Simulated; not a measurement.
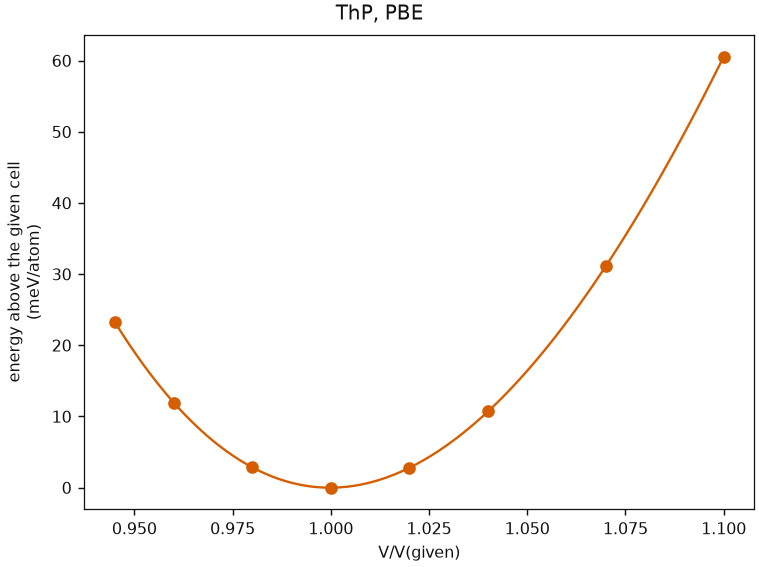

The figure shows the energy above the given cell against V/V(given) for ThP, space group F-43m (No. 216) (cell built by us, not taken from a database).

Cell as given: a = 4.552 Å, b = 4.552 Å, c = 4.552 Å, α = 60.00°, β = 60.00°, γ = 60.00°; 2 atoms.

Method: plane-wave density functional theory, PAW datasets, Gaussian smearing 0.05 eV: equation of state, the given cell scaled in volume with shape and atoms relaxed at each volume (as far as symmetry leaves them free); third-order Birch-Murnaghan fit. Level: PBE, no spin polarisation.

```json
{"setting": "PAW set", "value": "soft_2"}
{"setting": "wave cutoff", "value": "420 eV"}
{"setting": "k mesh", "value": "10×10×10"}
```

V(given) is 33.35 Å³/atom.

This calculation gives: equilibrium volume 33.35 Å³/atom and bulk modulus 67.9 GPa.

Now the level changes from PBE to r2SCAN, each curve being scaled from that level's own relaxed cell. The second calculation uses wave cutoff 500.0 eV. How do these quantities change?

The equilibrium volume rises from 33.35 to 33.48 Å³/atom (+0.4 %) and the bulk modulus rises from 67.9 to 71.2 GPa (+4.9 %).

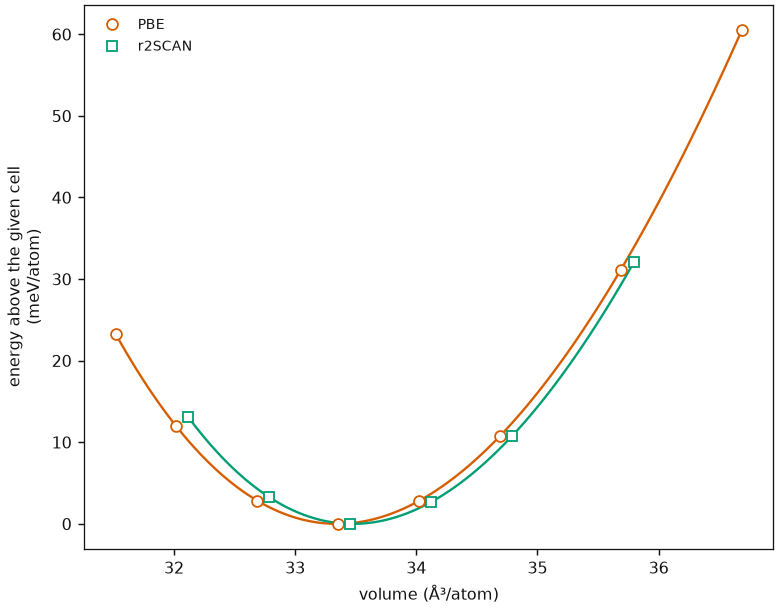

The two results together.

V0 and the bulk modulus come from third-order Birch–Murnaghan fits.

Wall-clock times with 2 atoms in the input, where recorded: PBE single point (8 runs), 2.4 to 20 s each on 2 threads of Arm Neoverse V1; r2SCAN single point (6 runs), 13 to 68 s each on 2 threads (processor not recorded). The times give a sense of scale, and aren't a controlled comparison. Some hosts were shared, and the program was a development build.
